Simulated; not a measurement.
# KBr: what the fields show

```cif
data_structure
_symmetry_space_group_name_H-M 'P 1'
_symmetry_Int_Tables_number 1
_cell_length_a 7.3113
_cell_length_b 7.3113
_cell_length_c 7.3113
_cell_angle_alpha 90.000
_cell_angle_beta 90.000
_cell_angle_gamma 90.000
_cell_volume 390.83
loop_
_atom_site_label
_atom_site_type_symbol
_atom_site_fract_x
_atom_site_fract_y
_atom_site_fract_z
_atom_site_occupancy
K1 K 0.50000 0.50000 0.00000 1
K2 K 0.00000 0.50000 0.50000 1
K3 K 0.00000 0.00000 0.00000 1
K4 K 0.50000 0.00000 0.50000 1
Br1 Br 0.25000 0.75000 0.25000 1
Br2 Br 0.75000 0.75000 0.75000 1
Br3 Br 0.75000 0.25000 0.25000 1
Br4 Br 0.25000 0.25000 0.75000 1
```

Space group F-43m; started from the zincblende prototype, which need not be the ambient phase.

The calculation used DFT, PBEsol, plane waves, PAW.

The density is the valence pseudo-density of a PAW calculation; it isn't the true density close to the nuclei.

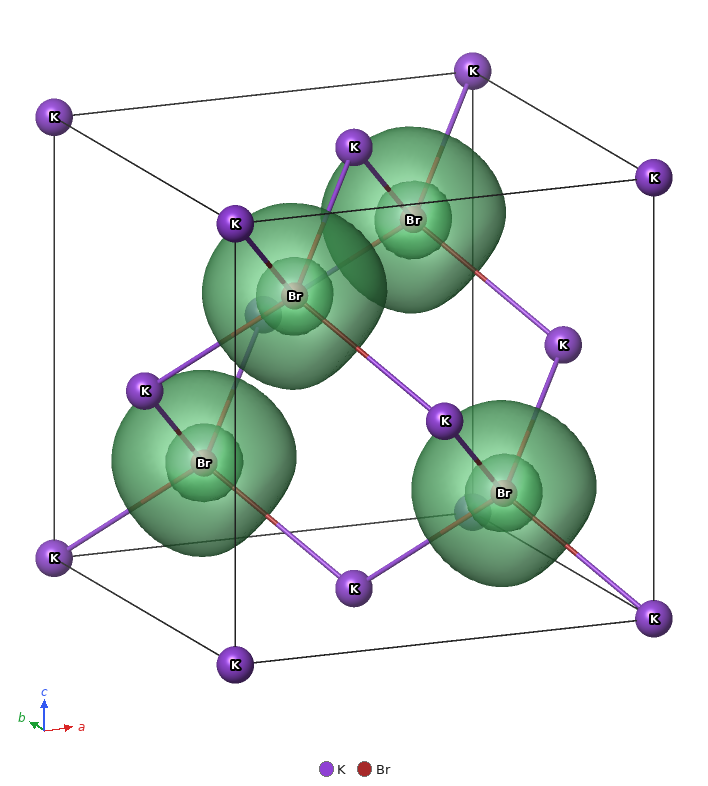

Figure 1. Isosurface of the electron localisation function at 0.7 (green), seen slightly off an axis. Core shells and regions of very low density are left out. Sticks mark near contacts.

Identify the bonds, lone pairs and shells in this picture.

The surface consists of four regions wrapped around Br (the valence shell of each), counted in one cell of 8 atoms. Any copies at cell faces, edges or corners count once. Along the contacts the grid gives the following. K–Br (3.17 Å): the ELF is about 0.15 at the midpoint; an ionic contact with no shared pair.

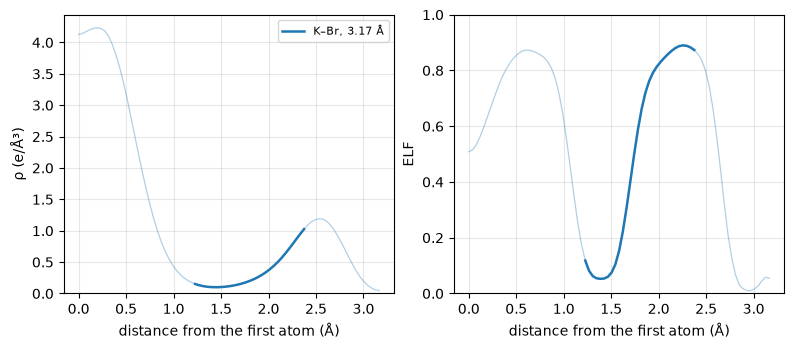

Figure 2. Valence charge density (pseudo) and electron localisation function along straight lines between neighbouring atoms. Thin, pale parts lie inside the atomic spheres.

What can be read from the curves?

K–Br (3.17 Å): ρ at the midpoint is about 0.12 e/Å³; the ELF is about 0.15 at the midpoint (an ionic contact with no shared pair).

Does the calculation make it a metal, or give it a gap?

It is gapped, with a Kohn–Sham gap of 4.3 eV on the k-point mesh, an upper bound to the gap of this method.

Time and hardware: the PBEsol relaxation behind this (2 atoms in its input) took 5.2 s of wall time on 2 threads of Arm Neoverse V1, with a peak memory of 0.34 GiB. The command was `dft run input.yaml --threads 2 --pin off --max-ram 2211MiB --backend cpu --events-out ev --progress --plain --runs-dir out`. The host was shared, and the program was a development build.
